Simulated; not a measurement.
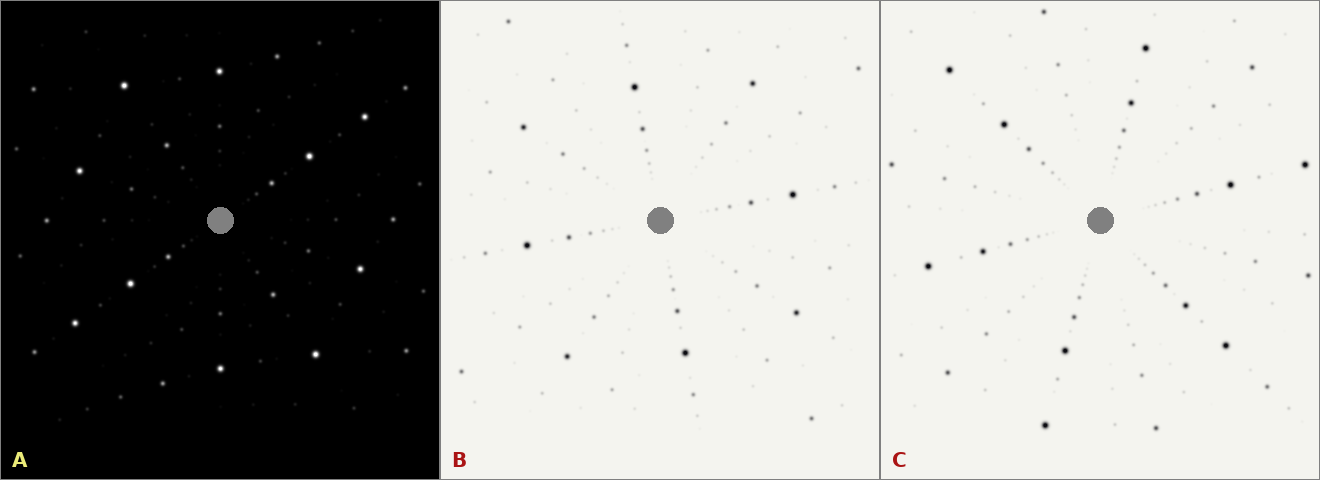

Simulated back-reflection Laue patterns (white X-rays, 0.45 to 2.2 Å, flat plate covering ±45° about the beam, kinematic intensities, seen from the source). Crystal: Si, space group Fm-3m (No. 225), a = 3.815 Å. Structure: the geometry relaxed with DFT, LDA (PW92), plane waves (420 eV) with PAW, scalar-relativistic; the starting structure was generated, so it need not be a known form of this composition.

Question: The directions [001], [110], [111] point towards the source, in some order. Which is which?

Answer: A: [110], symmetry 2mm (a twofold axis with two mirror lines). B: [001], symmetry 4mm (a fourfold axis with mirror lines). C: [111], symmetry 3m (a threefold axis with three mirror lines). The Laue class is m-3m.

Time and hardware: the run behind this took 1.5 s (wall time) on 2 threads of Arm Neoverse V2. The host was shared, so the time is rough. The program was a development build.
